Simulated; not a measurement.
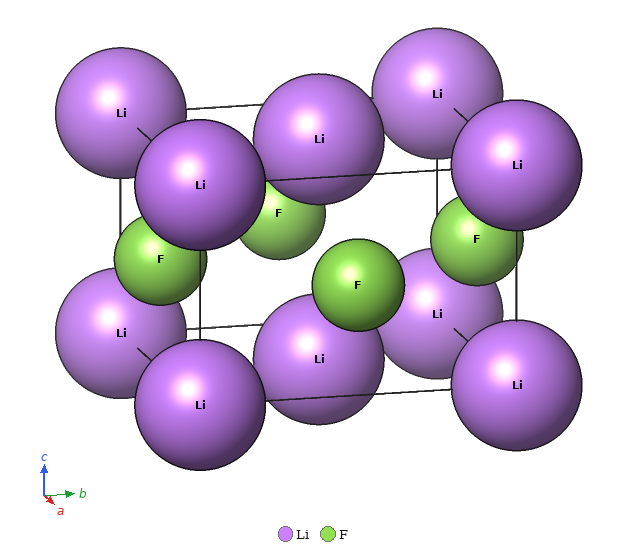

Drawn in the spheres-only manner and seen slightly off an axis. Atoms at the boundary of the conventional unit cell (the box) are drawn once for each face, edge or corner they touch.

LiF, space group Cmmm (No. 65), a = 3.482 Å, b = 3.635 Å, c = 2.516 Å, α = 90.00°, β = 90.00°, γ = 90.00°. The structure comes from a structure type filled with these elements by a generator (whether the compound takes this form wasn't checked). The cell was then strained or its atoms displaced on purpose. It was the input of a calculation with the program.

This one geometry was computed with an electronic-structure code (DFT, plane waves, PAW) at three levels of theory: r2SCAN, HSE06 and PBE. It was relaxed with r2SCAN and then strained.

Which level gives the highest pressure at this volume, and what does that say about its equilibrium volume?

Answer. Highest: PBE (4.0 GPa), which points to the largest equilibrium volume. Lowest, with the smallest volume: r2SCAN (0.1 GPa). Levels within 0.5 GPa of each other can't be told apart.

How does the band gap change with the level of theory?

Answer. PBE: a gap of 7.95 eV, indirect; r2SCAN: a gap of 8.92 eV, indirect; HSE06: a gap of 10.18 eV, indirect.

Collect the results in a table.

Answer.
| level | cutoff (eV) | k-mesh of the run's cell | gap (eV) | pressure (GPa) |
| --- | --- | --- | --- | --- |
| r2SCAN | 500 | 10×10×10 | 8.92 | 0.1 |
| HSE06 | 420 | 8×8×8 | 10.18 | 0.9 |
| PBE | 420 | 10×10×10 | 7.95 | 4.0 |

Gaps are taken on the k-mesh, the band path or extra points of each run.

Wall time of the runs with 2 atoms in the input: PBE single point, 1.4 s; r2SCAN single point, 2.6 s; HSE06 single point, 26 s. They ran on 4 threads of Arm Neoverse N1. Launch command: `dft run input.yaml --threads 4 --pin off --max-ram 3686MiB --backend cpu --events-out ev --progress --plain --runs-dir out`. The times give a sense of scale, and aren't a controlled comparison. The hosts were shared, and the program was a development build.
